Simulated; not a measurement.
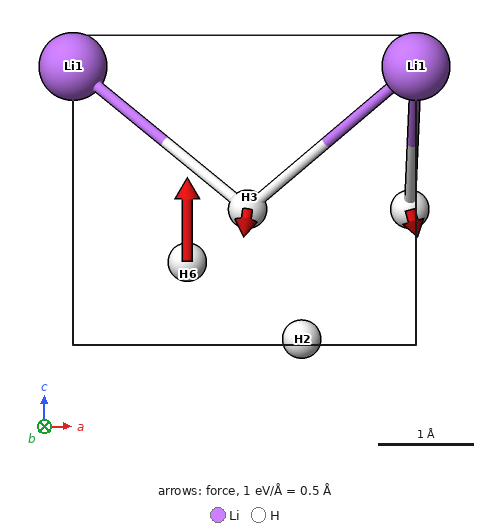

Starting geometry of solid LiH5 (a generated structure, set up in P3m1) (coarse preliminary run) with the computed forces as red arrows. A ball-and-stick model of the cell of the calculation, seen along the b axis.

All numbers below come from DFT PBE, scalar-relativistic, plane waves, PAW. Settings: plane-wave cutoff 420 eV; k-point mesh 6 × 6 × 6; occupations gaussian; smearing width 0.1 eV; no spin polarisation; cell and atoms relaxed; force threshold 0.04 eV/Å; at most 70 steps.

### Is this structure relaxed? If not, where do the atoms go?

It isn't relaxed: the largest force vector, on an H atom, is 1.80 eV/Å. The final displacements follow the starting forces only in part (cosine between the two patterns 0.75). The atom that moves furthest relative to the cell is an H atom (0.43 Å along +c). By element the largest moves are H 0.43 Å, Li 0.05 Å. Cell: a = b 4.169 → 3.536 Å (−15.2 %), c 3.262 → 2.844 Å (−12.8 %). Volume −37.3 %. Some distances before and after: H–Li 2.728 → 2.276 Å, H–Li 2.439 → 2.042 Å, H–Li 2.571 → 2.270 Å. The space group, which depends on the tolerance, stays P3m1 (No. 156). Over 8 accepted moves (10 points after the start) the energy falls by 239 meV per atom. The largest force component goes from 1.8 to 0.0042 eV/Å. Pressure: −11.67 GPa at the start and 0.04 GPa at the end. At 2 points the geometry stayed and the basis and grid were re-selected for the new cell (energy shift of 1.4 meV per atom at most each time). Cost: 19 s on 1 thread of Arm Neoverse V2, on a shared host, peak memory 0.29 GiB.
